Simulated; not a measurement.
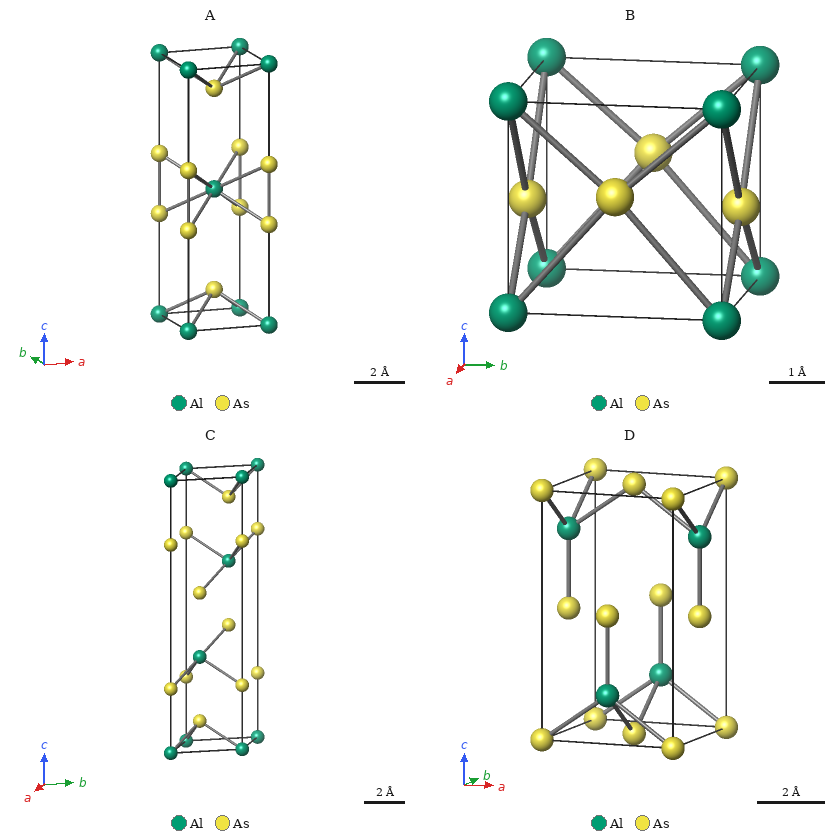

Four structures of AlAs₂, each relaxed to rest (conventional cells in solid outline, small ones repeated, each panel with its own scale). Method: DFT PBE, scalar-relativistic, plane waves, PAW, without spin polarisation.

Question: Name the structure in each panel.

Answer: A: 6 atoms a cell on a body-centred tetragonal lattice, I4/mmm; B: 3 atoms a cell on a primitive tetragonal lattice, P-4m2; C: 9 atoms a cell on a rhombohedral (trigonal R) lattice, R-3m; D: 6 atoms a cell on a primitive tetragonal lattice, P4/nmm.

Question: Which of these is lowest in energy, and how far above it do the others lie?

Answer: D, then A (+29 meV/atom), C (+57 meV/atom) and B (+65 meV/atom), energies at zero smearing.

Question: Collect the results in a table.

Answer:
| panel | structure | E − E(lowest) (meV/atom) | volume (Å³/atom) | gap (eV) |
| --- | --- | --- | --- | --- |
| D | P4/nmm | 0 | 22.7 | metal |
| A | I4/mmm | 29 | 21.4 | metal |
| C | R-3m | 57 | 20.3 | metal |
| B | P-4m2 | 65 | 20.9 | metal |

Some of these may be structure types tried for this composition rather than known phases, and the most stable form need not be among them. Gaps are taken on the k-mesh, the band path or extra points of each run.

Run times: 4 timed runs behind this (PBE cell relaxation; inputs of 3 to 6 atoms) took 63 s to 2.8 min of wall time each, on one thread of Arm Neoverse V1 or Intel Xeon Platinum 8259CL (Skylake/Cascade Lake). The hosts were shared, so the times are rough. The program was a development build.
